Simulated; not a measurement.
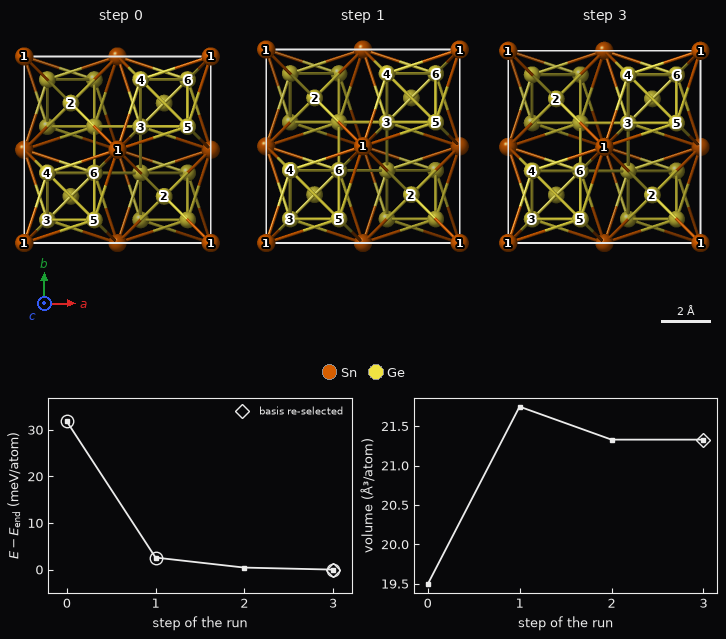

Frames of a relaxation of solid SnGe5 (a generated structure, set up in F-43m) (coarse preliminary run), marked on the history of the run. The picture is a ball-and-stick view of the conventional cell (4 times the calculation's cell), seen along the c axis. Lengths and directions refer to the drawn axes.

Computed with an electronic-structure code, DFT PBE, scalar-relativistic, plane waves, PAW. Settings: plane-wave cutoff 420 eV; k-point mesh 4 × 4 × 4; occupations gaussian; smearing width 0.1 eV; no spin polarisation; cell and atoms relaxed; force threshold 0.04 eV/Å; at most 70 steps.

> Describe the path.

The largest moves relative to the cell, 0.005 Å, are those of Ge3, Ge4, Ge5 and Ge6. Ge6 goes along [−1 −1 1]. Sn stays in place. Cell: a = b = c 7.763 → 8.000 Å (+3.0 %). Volume +9.4 %. Among the contacts that change: Sn1–Ge2 3.361 → 3.464 Å, Sn1–Ge3 3.221 → 3.318 Å, Ge3–Ge4 2.723 → 2.815 Å, Ge3–Ge4 (another image) 2.766 → 2.842 Å. The space group stays F-43m (No. 216). After 2 accepted moves (3 points after the start) the energy has fallen by 31.8 meV per atom. The largest force component goes from 0.07 to 0.017 eV/Å. The pressure goes from 6.27 to −0.21 GPa. At 1 point the geometry stayed and the basis and grid were re-selected for the new cell (energy shift of 0.4 meV per atom at most each time). Cost: 16 s on 1 thread of Intel(R) Xeon(R) Platinum 8259CL CPU @ 2.50GHz (Skylake/Cascade Lake) (shared host), peak memory 0.44 GiB. Energy changes below include the shifts from bases selected anew. From step 0 to 1: volume +11.6 %, energy −29.2 meV per atom. From step 1 to 3: volume −1.9 %, energy −2.6 meV per atom.
